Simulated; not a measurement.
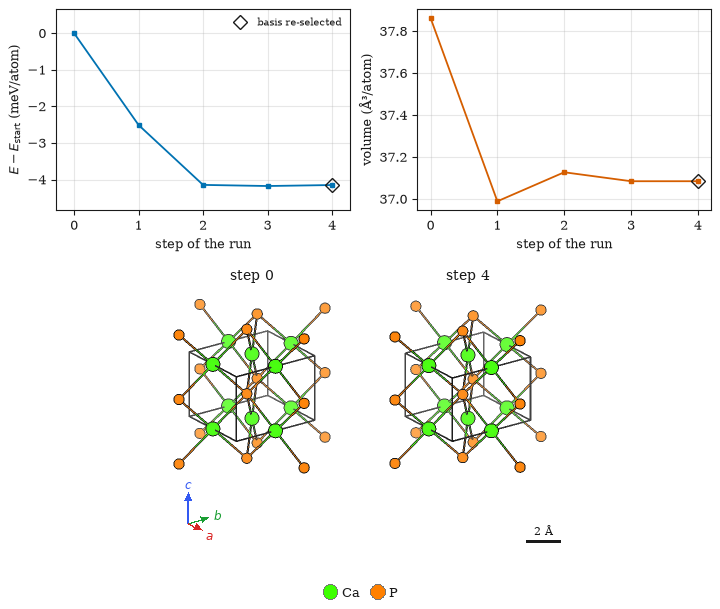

First and last geometry of a relaxation of crystalline Ca3P2 (a generated structure, set up in P6/mmm), with the history of the run. The picture is a ball-and-stick view of the cell of the calculation, seen from a free direction.

Method: DFT PBE, scalar-relativistic, plane waves, PAW. Set-up: plane-wave cutoff 420 eV; k-point mesh 6 × 6 × 10; occupations gaussian; smearing width 0.02 eV; no spin polarisation; cell and atoms relaxed; force threshold 0.01 eV/Å; at most 80 steps.

Question: Read the history and describe the run.

Answer: It converged. No atom moves by more than 0.005 Å relative to the cell. Cell: a = b 7.483 → 7.478 Å (−0.1 %), c 3.904 → 3.829 Å (−1.9 %). Volume −2.1 %. Among the contacts that change: Ca–P 2.912 → 2.885 Å. The space group stays P6/mmm (No. 191). The energy falls by 4.1 meV per atom in 3 accepted moves (4 points after the start). All forces vanish by symmetry, so only the cell relaxes. The pressure goes from −0.81 to 0.00 GPa. At 1 point the geometry stayed and the basis and grid were re-selected for the new cell (energy shift of less than 0.05 meV per atom at most each time). Cost: 55 s on 1 thread of Arm Neoverse V2, with other jobs on the host, peak memory 0.5 GiB.
